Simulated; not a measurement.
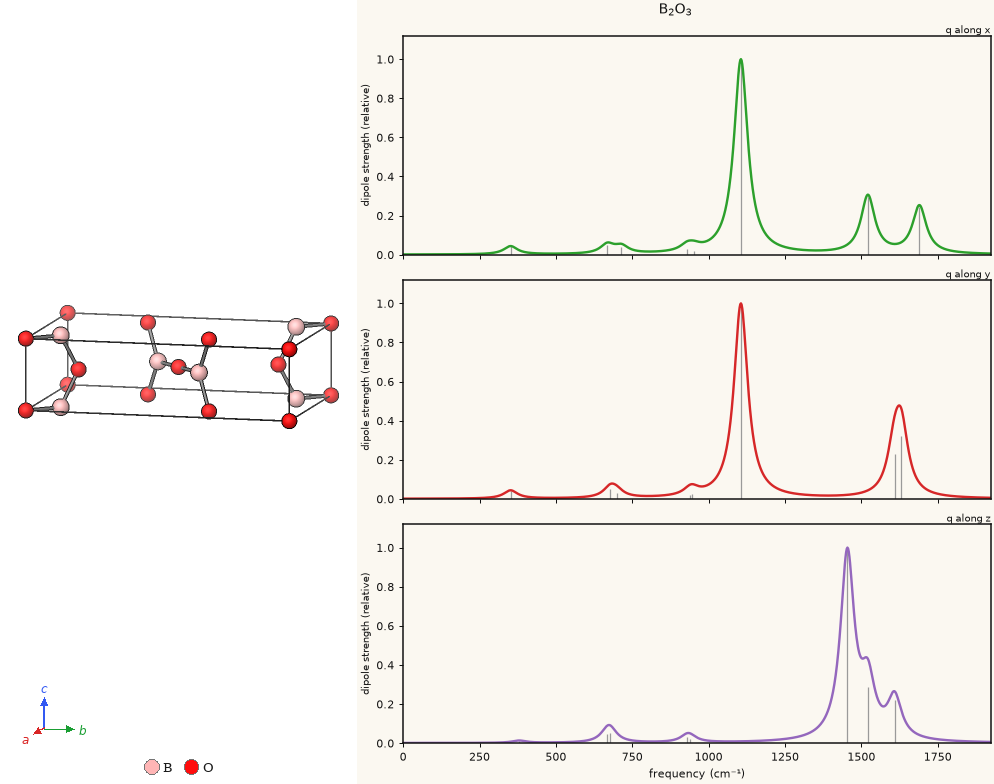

How it was computed, with an electronic-structure code: optical phonons of an insulator on the approach to the zone centre along x, y and z with the field of polar modes, imaginary frequencies are negative; plane waves with PAW datasets. Level: PBE, no spin polarisation.

wave cutoff 420 eV; k mesh 4×4×10; occupations fixed; pressure 0 GPa.

The given structure:
```
B O
1.0
     5.58394    0.00000    0.00000
     0.00000    9.00064    0.00000
     0.00000    0.00000    2.40834
B O
4 6
Direct
  0.17222 0.89489 0.00000
  0.32778 0.39489 0.50000
  0.82778 0.10511 0.00000
  0.67222 0.60511 0.50000
  0.26508 0.84201 0.50000
  0.23492 0.34201 0.00000
  0.00000 0.00000 0.00000
  0.50000 0.50000 0.50000
  0.73492 0.15799 0.50000
  0.76508 0.65799 0.00000
```

**Figure.** Polar optical modes, transverse and longitudinal, for each direction of approach to the zone centre for B₂O₃, space group Pnnm (No. 58) (cell built by us, not taken from a database). Lines are broadened by Lorentzians of 55 cm⁻¹ full width; each panel is scaled to its strongest line. The conventional cell is drawn beside the plot.

Along x the polar lines lie at 351.7, 668.4, 714.7, 929.5, 952.1, 1105.5, 1521.3, 1689.9 cm⁻¹; along y the polar lines lie at 351.7, 678.5, 699.0, 939.4, 946.0, 1105.5, 1608.6, 1630.9 cm⁻¹; along z the polar lines lie at 668.4, 678.5, 929.5, 939.4, 1454.0, 1521.3, 1608.6 cm⁻¹ (lines above 2 % of the strongest).

Input of the run:
```
crystal:
  lattice:
    - [5.5839419731, 0.0, 0.0]
    - [0.0, 9.0006401831, 0.0]
    - [0.0, 0.0, 2.4083413731]
  atoms:
    - { symbol: B, position: [0.1722210894, 0.8948873946, 0.0] }
    - { symbol: B, position: [0.3277789106, 0.3948873946, 0.5] }
    - { symbol: B, position: [0.8277789106, 0.1051126054, 0.0] }
    - { symbol: B, position: [0.6722210894, 0.6051126054, 0.5] }
    - { symbol: O, position: [0.2650844209, 0.8420114591, 0.5] }
    - { symbol: O, position: [0.2349155791, 0.3420114591, 0.0] }
    - { symbol: O, position: [0.0, 0.0, 0.0] }
    - { symbol: O, position: [0.5, 0.5, 0.5] }
    - { symbol: O, position: [0.7349155791, 0.1579885409, 0.5] }
    - { symbol: O, position: [0.7650844209, 0.6579885409, 0.0] }
basis:
  ecutwfc: 420
kpoints:
  mp_grid: { grid: [4, 4, 10] }
hamiltonian:
  xc: pbe
scf:
  occupations: { method: fixed }
output:
  eigenvalues: true
phonons:
  method: dfpt
  dielectric: true
  rigid_motions: translations
  eigenvectors: true
```

Launched with:
```bash
dft run input.yaml --threads 1 --pin off --max-ram 2560MiB --backend cpu --events-out ev --progress --plain --runs-dir out
```

Timing: the PBE phonon run behind this took 7.2 min of wall time on one thread of Intel Xeon at 2.7 GHz, with a peak memory of 1.5 GiB. The host was shared with other jobs. The program was a development build.
